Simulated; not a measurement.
Ga2O3

The calculation's input:

```
crystal:
  lattice:
    - [2.5003396034, 1.4435717431, 4.4826774567]
    - [-2.5003396034, 1.4435717431, 4.4826774567]
    - [0.0, -2.8871434861, 4.4826774567]
  atoms:
    - { symbol: Ga, position: [0.3556974149, 0.3556974149, 0.3556974149] }
    - { symbol: Ga, position: [0.1443025851, 0.1443025851, 0.1443025851] }
    - { symbol: Ga, position: [0.6443025851, 0.6443025851, 0.6443025851] }
    - { symbol: Ga, position: [0.8556974149, 0.8556974149, 0.8556974149] }
    - { symbol: O, position: [0.5528008085, 0.9471991915, 0.25] }
    - { symbol: O, position: [0.25, 0.5528008085, 0.9471991915] }
    - { symbol: O, position: [0.9471991915, 0.25, 0.5528008085] }
    - { symbol: O, position: [0.4471991915, 0.0528008085, 0.75] }
    - { symbol: O, position: [0.75, 0.4471991915, 0.0528008085] }
    - { symbol: O, position: [0.0528008085, 0.75, 0.4471991915] }
basis:
  ecutwfc: 420
kpoints:
  mp_grid: { grid: [6, 6, 6] }
  band_path:
    path:
      - [0.0, 0.0, 0.0]
      - [0.5, 0.5, 0.5]
      - [0.7641963376, 0.2358036624, 0.5]
      - [0.5, -0.2358036624, 0.2358036624]
      - [0.5, 0.0, 0.0]
      - [0.3679018312, -0.3679018312, 0.0]
      - [0.6320981688, 0.0, 0.3679018312]
      - [0.5, 0.0, 0.5]
      - [0.0, 0.166667, -0.166667]
    npoints: 1
hamiltonian:
  xc: pbesol
scf:
  occupations: { method: gaussian, width: 0.02 }
  n_extra_bands: 8
output:
  forces: true
  stress: true
  eigenvalues: true
  write_density: true
  write_potential: true
  elf: true
  volumetric_format: npy
```

Run with:

```sh
dft run input.yaml --threads 2 --pin off --max-ram 5120MiB --backend cpu --events-out ev --progress --plain --runs-dir out
```

Below, planes, directions and counts refer to the conventional cell (a = 5.00 Å, b = 5.00 Å, c = 13.45 Å, α = 90.00°, β = 90.00°, γ = 120.00°).

Space group R-3c; a generated structure, not necessarily the stable one.

Method: DFT PBEsol, scalar-relativistic, plane waves, PAW.

### Predict the valence pseudo-density and electron localisation function between the atoms.

Ga–O (1.93 Å): ρ at the midpoint is about 0.69 e/Å³; the ELF peaks at about 0.85 in the valence shell of O, 0.6 Å from its nucleus, and is about 0.35 at the midpoint.
Ga–O (2.08 Å): ρ at the midpoint is about 0.5 e/Å³; the ELF peaks at about 0.85 in the valence shell of O, 0.6 Å from its nucleus, and is about 0.30 at the midpoint (no shared electron pair shows on this line).

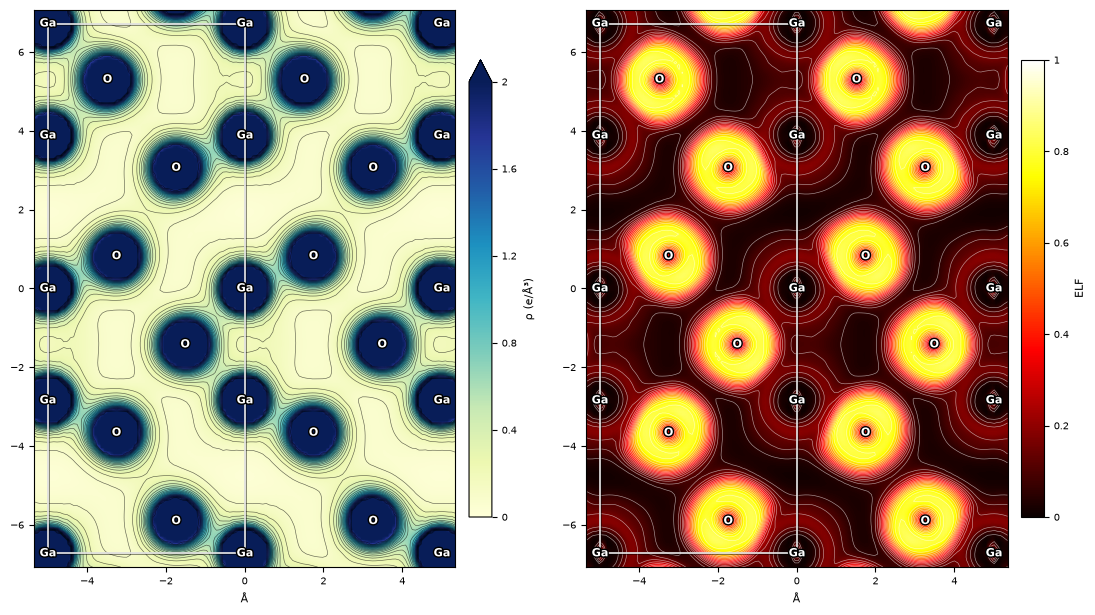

Computed valence pseudo-density and electron localisation function on the (100) plane of the conventional cell, in this order. 

The density is the valence pseudo-density of a PAW calculation; it isn't the true density close to the nuclei.

Timing: the run behind this (10 atoms in its input) took 12 s on 2 threads of Intel Xeon at 2.1 GHz (Emerald Rapids), with a peak memory of 0.47 GiB. The host was shared with other jobs. The program was a development build.
